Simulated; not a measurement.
A series of calculations on H₃Cl

### Relaxation

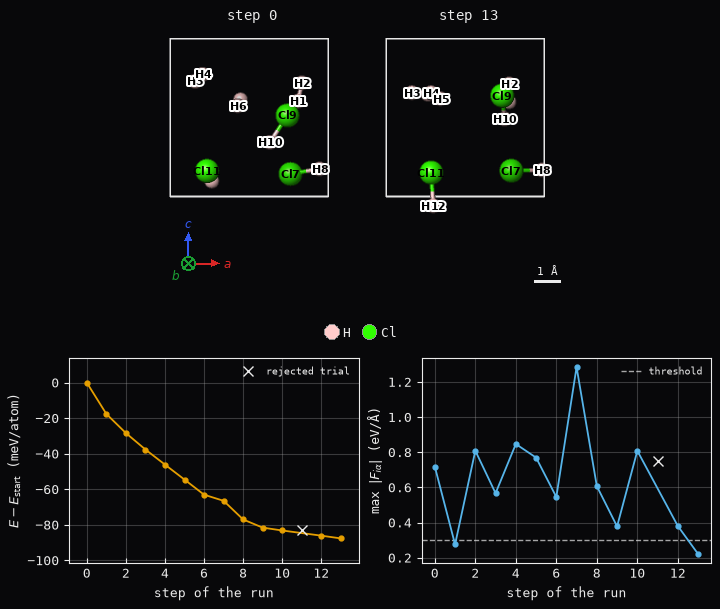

First and last geometry of a relaxation of an amorphous cell of composition H3Cl, with the history of the run. Style: ball-and-stick. Shown: the cell of the calculation, along the b axis.

The cell holds 3 H2 + 3 HCl. The run prepares the start of a later molecular dynamics calculation, from a guessed geometry.

Method: DFT PBE-D3(BJ), scalar-relativistic, plane waves, PAW.

The input:
```yaml
crystal:
  lattice:
    - [6.240251, 0.0, 0.0]
    - [0.0, 6.240251, 0.0]
    - [0.0, 0.0, 6.240251]
  atoms:
    - { symbol: H, position: [0.8102138, 0.8111899, 0.6042841] }
    - { symbol: H, position: [0.8340996, 0.8111901, 0.7199749] }
    - { symbol: H, position: [0.1579328, 0.25427, 0.7295069] }
    - { symbol: H, position: [0.2039716, 0.3536241, 0.7738248] }
    - { symbol: H, position: [0.4453198, 1.0343893, 0.6131804] }
    - { symbol: H, position: [0.4273793, 0.9241316, 0.5747582] }
    - { symbol: Cl, position: [0.7617382, 0.7166273, 0.1429029] }
    - { symbol: H, position: [0.9460549, 0.6323762, 0.174555] }
    - { symbol: Cl, position: [0.7427184, 0.3827591, 0.5139582] }
    - { symbol: H, position: [0.63202, 0.3598867, 0.342799] }
    - { symbol: Cl, position: [0.2323602, -0.0919188, 0.1628885] }
    - { symbol: H, position: [0.2626443, 0.1000442, 0.0972699] }
basis:
  ecutwfc: 420.0
kpoints:
  mp_grid: { grid: [1, 1, 1] }
hamiltonian:
  xc: pbe
  dispersion: d3bj
scf:
  occupations: { method: fermi_dirac, width: 0.02 }
  lower_state_search: "off"
relax:
  f_tol: 0.3
  max_steps: 15
  adjacent_minimum: "off"
```

Command:
```bash
dft run input.yaml --threads 1 --pin off --max-ram 3072MiB --backend cpu --events-out ev --progress --plain --runs-dir out
```

What do the curves and the structures tell?

It converged. H10 moves most: 1.30 Å roughly along [2 2 3]. Largest moves by element: H 1.30 Å, Cl 0.95 Å. The lattice vectors keep their values. Among the contacts that change: Cl11–H12 1.280 → 1.316 Å, Cl9–H10 1.280 → 1.307 Å, H1–H2 0.737 → 0.764 Å. The energy falls by 87.6 meV per atom in 12 accepted moves (13 points after the start). Largest force component: 0.72 eV/Å at the start, 0.22 eV/Å at the end. The line search rejected the trial step at point 11 of the run, counted from 0. The forces were under the threshold at step 1 (counted from 0), but the run went on from there.

| step | E − E(0), meV/atom | largest force component, eV/Å | note |
| --- | --- | --- | --- |
| 0 | 0.00 | 0.7186 |  |
| 1 | -17.60 | 0.2760 |  |
| 2 | -28.35 | 0.8093 |  |
| 3 | -37.61 | 0.5672 |  |
| 4 | -46.10 | 0.8473 |  |
| 5 | -54.53 | 0.7699 |  |
| 6 | -63.02 | 0.5458 |  |
| 7 | -66.47 | 1.2849 |  |
| 8 | -76.96 | 0.6073 |  |
| 9 | -81.55 | 0.3785 |  |
| 10 | -83.16 | 0.8086 |  |
| 11 | -83.01 | 0.7505 | rejected |
| 12 | -86.07 | 0.3807 |  |
| 13 | -87.62 | 0.2216 |  |

Limits of the set-up: the periodic images lie only 6.2 Å apart, so the values are limited by the cell's size.

### Dynamics

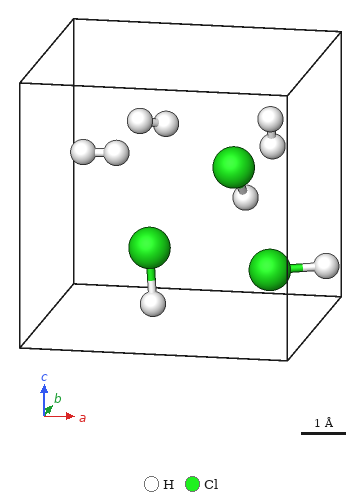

Starting frame of a dynamics run of a periodic cell with 3 H2 + 3 HCl at 0.789 g/cm³. Style: ball-and-stick. Shown: the simulation cell, slightly off an axis.

These are results of DFT PBE-D3(BJ), scalar-relativistic, plane waves, PAW, not measurements.

The input:
```yaml
crystal:
  lattice:
    - [6.240251, 0.0, 0.0]
    - [0.0, 6.240251, 0.0]
    - [0.0, 0.0, 6.240251]
  atoms:
    - { symbol: H, position: [0.77810066, 0.8043155, 0.5997136] }
    - { symbol: H, position: [0.77943085, 0.7577568, 0.71292851] }
    - { symbol: H, position: [0.16186567, 0.35037278, 0.65758784] }
    - { symbol: H, position: [0.28373284, 0.36067074, 0.65789982] }
    - { symbol: H, position: [0.3437422, 0.98493099, 0.61946804] }
    - { symbol: H, position: [0.26396373, 0.89770022, 0.64742396] }
    - { symbol: Cl, position: [0.79253614, 0.68168858, 0.16341418] }
    - { symbol: H, position: [0.98679662, 0.76449818, 0.16743813] }
    - { symbol: Cl, position: [0.73447196, 0.29861563, 0.63990486] }
    - { symbol: H, position: [0.74932755, 0.44551284, 0.49131007] }
    - { symbol: Cl, position: [0.28484906, -0.02864511, 0.15164129] }
    - { symbol: H, position: [0.29763562, -0.02884744, -0.05882748] }
basis:
  ecutwfc: 420.0
kpoints:
  mp_grid: { grid: [1, 1, 1] }
hamiltonian:
  xc: pbe
  dispersion: d3bj
scf:
  occupations: { method: fermi_dirac, width: 0.02 }
  lower_state_search: "off"
md:
  timestep: 0.5
  n_steps: 300
  ensemble: nvt_langevin
  temperature: 1000.0
  initial_velocities: maxwell_boltzmann
  seed: 370944
  friction: 0.02
```

Command:
```bash
dft run input.yaml --threads 1 --pin off --max-ram 3072MiB --backend cpu --events-out ev --progress --plain --runs-dir out
```

**Predict how the run goes.**

The mean temperature in the second half is 915 K (standard deviation 181 K). The potential energy in the second half lies on average 63.7 meV per atom above the first frame. Root-mean-square distances from the starting positions over the second half, with the common drift of all atoms taken out: H 2.07 Å, Cl 0.83 Å. The molecules turn and drift from their places.

Along the run (each row but the first and the last is the mean over the interval that it begins):

```json
{"time (fs)": "0.0", "potential energy (meV/atom)": "0.0", "T (K)": "917"}
{"time (fs)": "15.0", "potential energy (meV/atom)": "49.5", "T (K)": "675"}
{"time (fs)": "30.0", "potential energy (meV/atom)": "63.6", "T (K)": "573"}
{"time (fs)": "45.0", "potential energy (meV/atom)": "65.6", "T (K)": "709"}
{"time (fs)": "60.0", "potential energy (meV/atom)": "60.2", "T (K)": "879"}
{"time (fs)": "75.0", "potential energy (meV/atom)": "61.2", "T (K)": "1055"}
{"time (fs)": "90.0", "potential energy (meV/atom)": "66.3", "T (K)": "807"}
{"time (fs)": "105.0", "potential energy (meV/atom)": "57.7", "T (K)": "673"}
{"time (fs)": "120.0", "potential energy (meV/atom)": "59.3", "T (K)": "1003"}
{"time (fs)": "135.0", "potential energy (meV/atom)": "73.4", "T (K)": "1039"}
{"time (fs)": "150.0", "potential energy (meV/atom)": "86.9", "T (K)": "859"}
```

The paths of the atoms:

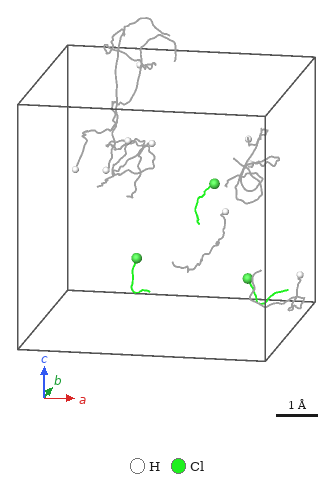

Limits of the set-up: the periodic images lie only 6.2 Å apart, so the values are limited by the cell's size.

The run took of the order of 6 core-minutes on a shared host.

### Dynamics

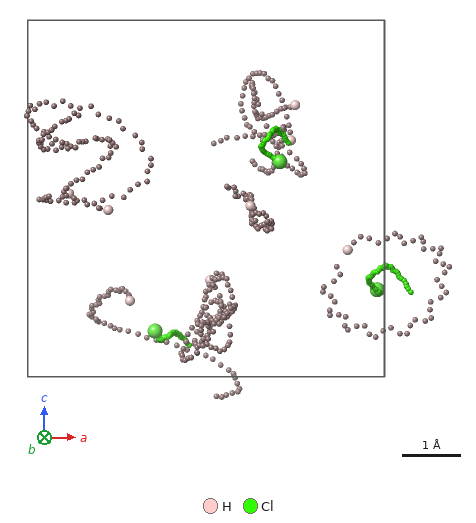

A Born-Oppenheimer molecular dynamics run of a periodic cell with 3 H2 + 3 HCl at 0.789 g/cm³, 150 fs long. It starts from the last geometry of an earlier run, with fresh velocities. Dots mark each atom's position at evenly spaced times, in the colour of its element; spheres stand at the starting positions. Seen along the b axis in the simulation cell.

Theory: DFT PBE-D3(BJ), scalar-relativistic, plane waves, PAW. Set-up: plane-wave cutoff 420 eV; k-point mesh 1 × 1 × 1; Fermi-Dirac smearing 0.002 eV; Nosé-Hoover thermostat (NVT); set temperature 1000 K; time step 0.75 fs; thermostat time 200.0 fs.

Question: Describe the motion.

Answer: Root-mean-square distances from the starting positions over the second half, with the common drift of all atoms taken out: H 1.58 Å, Cl 0.72 Å. The heavy atoms stay within a fraction of a molecule's size of their starting places, while the hydrogen atoms travel further, as molecules turn; so short a run doesn't tell a liquid from a solid. The mean temperature in the second half is 1066 K (standard deviation 104 K). The potential energy in the second half lies on average 8.2 meV per atom below the first frame.

Limits of the set-up: the periodic images lie only 6.2 Å apart, so the values are limited by the cell's size.
